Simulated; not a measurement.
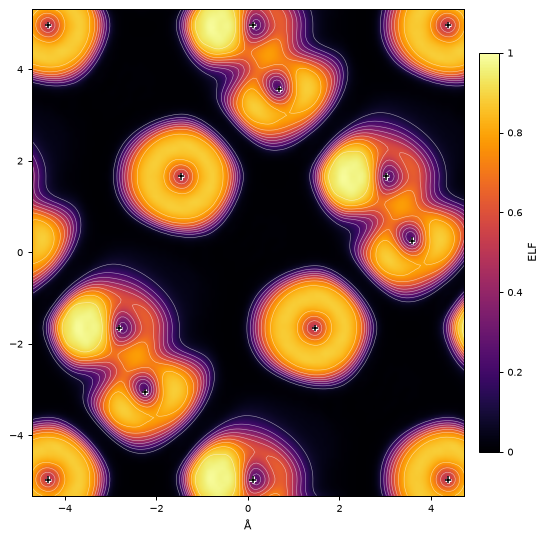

The ELF on a plane through atoms (crosses mark nuclei in the plane).

Theory: DFT PBE, scalar-relativistic, plane waves, PAW.

Candidates:
A. KClO3, a = 5.73 Å, b = 5.73 Å, c = 8.75 Å, α = 90.00°, β = 90.00°, γ = 120.00°. Space group R3m; a structure from a database of computed crystals, not necessarily the ambient phase; a generated structure, not necessarily the stable one; changed on purpose from its base cell (volume × 0.91, shape and atoms relaxed).
B. SnO2, a = 3.23 Å, b = 3.23 Å, c = 14.82 Å, α = 90.12°, β = 89.88°, γ = 120.00°. Space group C2/m; a generated structure, not necessarily the stable one.
C. ScF3, a = 4.10 Å, b = 4.10 Å, c = 4.10 Å, α = 90.00°, β = 90.00°, γ = 90.00°. Space group Pm-3m; a generated structure, not necessarily the stable one; changed on purpose from its base cell (volume × 1.03); computed pressure about −2 GPa in this cell.

Which system is this?

Answer. Candidate A: KClO3 on the (110) plane of the conventional cell, which holds K, Cl and O. Cl–O (1.51 Å): the ELF peaks at about 0.80 between the atoms (localised, covalent bonding). K–O (2.86 Å): the ELF is about 0.05 at the midpoint; a closed-shell, largely ionic contact.

Wall-clock times: PBE single point (2 runs, 3 to 4 atoms), 2.1 to 50 s each; PBE fixed-volume relaxation (5 atoms), 36 s. They ran on one thread of Arm Neoverse V1. Each time covers all that its run computed. The hosts were shared with other jobs. The program was a development build.
